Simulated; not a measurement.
## Electronic structure of B8N8O (slab) in real space

The calculation's input:

```
crystal:
  lattice:
    - [10.04, 0.0, 0.0]
    - [-5.02, 8.694895, 0.0]
    - [0.0, 0.0, 13.0]
  atoms:
    - { symbol: B, position: [0.0, 0.0, 0.07692308] }
    - { symbol: "N", position: [0.16666667, 0.08333333, 0.07692308] }
    - { symbol: B, position: [0.0, 0.25, 0.07692308] }
    - { symbol: "N", position: [0.16666667, 0.33333334, 0.07692308] }
    - { symbol: B, position: [0.0, 0.5, 0.07692308] }
    - { symbol: "N", position: [0.16666667, 0.58333334, 0.07692308] }
    - { symbol: B, position: [0.0, 0.75, 0.07692308] }
    - { symbol: "N", position: [0.16666667, 0.83333334, 0.07692308] }
    - { symbol: B, position: [0.25, 0.0, 0.07692308] }
    - { symbol: "N", position: [0.41666667, 0.08333333, 0.07692308] }
    - { symbol: B, position: [0.25, 0.25, 0.07692308] }
    - { symbol: "N", position: [0.41666667, 0.33333334, 0.07692308] }
    - { symbol: B, position: [0.25, 0.5, 0.07692308] }
    - { symbol: "N", position: [0.41666667, 0.58333334, 0.07692308] }
    - { symbol: B, position: [0.25, 0.75, 0.07692308] }
    - { symbol: "N", position: [0.41666667, 0.83333334, 0.07692308] }
    - { symbol: B, position: [0.5, 0.0, 0.07692308] }
    - { symbol: "N", position: [0.66666667, 0.08333333, 0.07692308] }
    - { symbol: B, position: [0.5, 0.25, 0.07692308] }
    - { symbol: "N", position: [0.66666667, 0.33333334, 0.07692308] }
    - { symbol: B, position: [0.5, 0.5, 0.07692308] }
    - { symbol: "N", position: [0.66666667, 0.58333334, 0.07692308] }
    - { symbol: B, position: [0.5, 0.75, 0.07692308] }
    - { symbol: "N", position: [0.66666667, 0.83333334, 0.07692308] }
    - { symbol: B, position: [0.75, 0.0, 0.07692308] }
    - { symbol: "N", position: [0.91666667, 0.08333333, 0.07692308] }
    - { symbol: B, position: [0.75, 0.25, 0.07692308] }
    - { symbol: "N", position: [0.91666667, 0.33333334, 0.07692308] }
    - { symbol: B, position: [0.75, 0.5, 0.07692308] }
    - { symbol: "N", position: [0.91666667, 0.58333334, 0.07692308] }
    - { symbol: B, position: [0.75, 0.75, 0.07692308] }
    - { symbol: "N", position: [0.91666667, 0.83333334, 0.07692308] }
    - { symbol: O, position: [0.08333334, 0.54166667, 0.18], spin: 1.0 }
    - { symbol: O, position: [-0.13888889, 0.22222222, 0.15461538] }
magnetization:
  spin_polarized: true
basis:
  ecutwfc: 420.0
kpoints:
  mp_grid: { grid: [2, 2, 1] }
hamiltonian:
  xc: pbesol
scf:
  occupations: { method: fermi_dirac, width: 0.02 }
  lower_state_search: "off"
relax:
  f_tol: 0.03
  max_steps: 60
  adjacent_minimum: "off"
output:
  write_density: true
  write_potential: true
  elf: true
  volumetric_format: npy
```

Launched as:

```sh
dft run input.yaml --threads 4 --pin off --max-ram 10240MiB --backend cpu --events-out ev --progress --plain --runs-dir out
```

The fields are those of the run's last geometry, not of the input's.

The program warned that a starting moment wasn't kept; spin-polarised, but the moments vanished.

Method: DFT PBEsol, scalar-relativistic, plane waves, PAW.

Core electrons are frozen (PAW), and the valence fields are smoothed inside the atomic spheres.

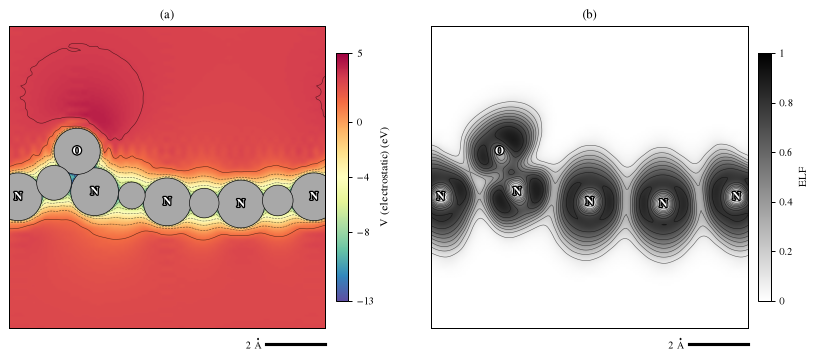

Figure 1. (a) electrostatic potential energy of an electron; (b) ELF on the (010) plane of the calculation cell, a cut from vacuum to vacuum. Grey discs cover the atomic cores in the potential map.

Q: Describe what can be read from this map.

A: Atoms in the plane: N and O. Atoms just off the plane (B, 0.7 Å away) can leave unmarked features too. N–O (1.50 Å): the ELF peaks at about 0.70 between the atoms. The ELF also peaks beside N and O, away from the bonds: lone-pair regions.

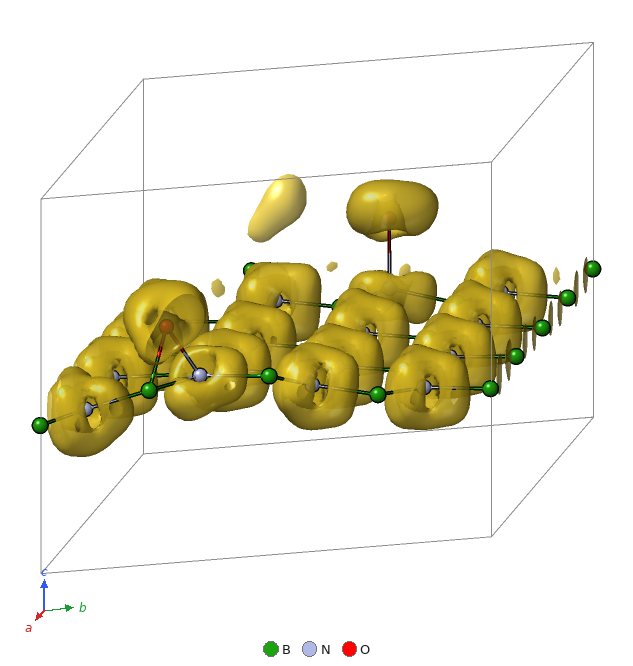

Figure 2. Isosurface of the ELF at 0.75 (yellow), seen slightly off an axis. Core shells and regions of very low density are left out. Sticks mark near contacts.

Q: Identify the bonds, lone pairs and shells in this picture.

A: At this value the surface marks out 16 regions on N in which the atom's valence shell and bonds are merged and two regions on O in which the atom's valence shell and bonds are merged, counted in one cell of 34 atoms. Counts are for one cell; the picture repeats the cell along the surface. Along the contacts the grid gives the following. B–N (1.42 Å): the ELF peaks at about 0.90 between the atoms, as expected for a short, strongly polar bond. B–O (1.44 Å): the ELF peaks at about 0.85 between the atoms, as expected for a shared but strongly polarised pair.

Q: Metal or insulator at this level of theory?

A: It is gapped, with a Kohn–Sham gap of 3.4 eV on the k-point mesh, an upper bound to the gap of this method.

The PBEsol relaxation behind this (34 atoms in its input) needed 3.3 min on 4 threads of Intel Xeon Platinum 8259CL (Skylake/Cascade Lake), with a peak memory of 3 GiB. The host was shared, and the program was a development build.
